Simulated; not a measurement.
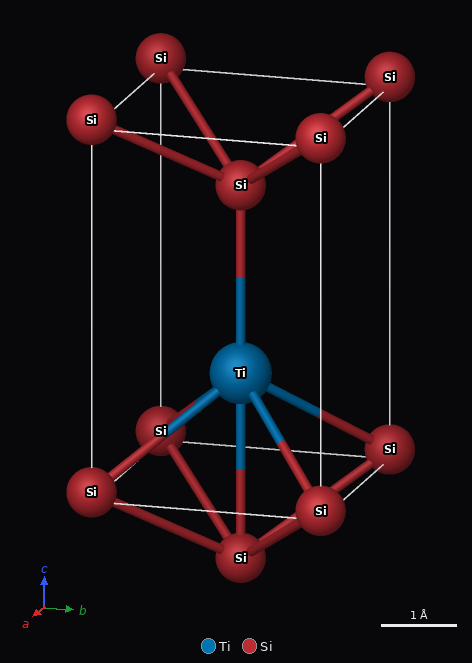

Shown here is a ball-and-stick view of the crystal, taken slightly off an axis. The conventional unit cell is outlined; an atom on or near a face, edge or corner is repeated at each equivalent position. Some atoms of the next cells are drawn as well. Cell: a = 3.20 Å, b = 3.20 Å, c = 5.17 Å, α = 90.00°, β = 90.00°, γ = 90.00°.

The initial geometry was a random cell made by a generator, so it need not be a real form of the compound. Earlier steps of the study, as a rule a relaxation of our own, may have changed the cell and positions, so they can lie some per cent off the listed ones. It went into a calculation with the program.

Question: State composition, symmetry and coordination.

Answer: The solid is TiSi₂. The lattice is primitive tetragonal and the space group P4mm (No. 99). Cell content: 1 Ti, 2 Si, that is 1 formula unit. Coordination numbers (contacts within bonding distance): Ti 6 and Si 6 to 8 (mean 7.0). Some metal-metal contacts may not be counted.

Calculation details: DFT PBE, scalar-relativistic, plane waves, PAW; plane-wave cutoff 420 eV, a 14×14×10 mesh of k-points, Gaussian smearing of 0.1 eV, no spin polarisation.

Question: What is the electronic character?

Answer: No gap: in this calculation bands cross the Fermi level.

Question: How are the electrons shared out in a Bader analysis?

Answer: Ti +1.07 e; Si -0.69 to -0.38 e.

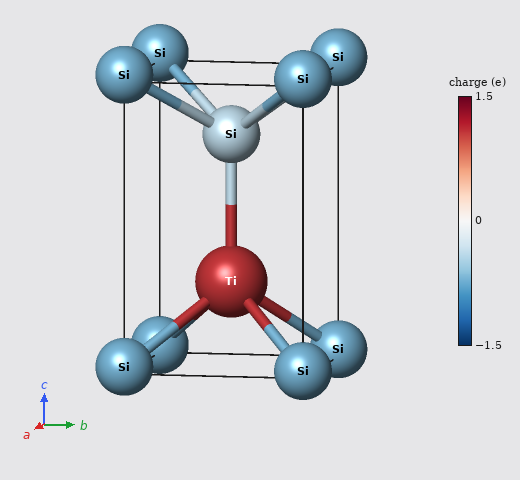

The atoms coloured by those charges. The run's cell of 3 atoms is drawn.

Question: Is this the optimised geometry for these settings?

Answer: Yes. All forces vanish to within 0.01 eV/Å. The pressure is 0.0 GPa, close to zero.

Run time: a run of the PBE single point behind this (3 atoms in its input) took 63 s of wall time on one thread of Arm Neoverse V2, with a peak memory of 0.47 GiB. Command: `dft run input.yaml --threads 1 --pin off --max-ram 2560MiB --backend cpu --events-out ev --progress --plain --runs-dir out`. The host was shared, so the time is rough. The program was a development build.
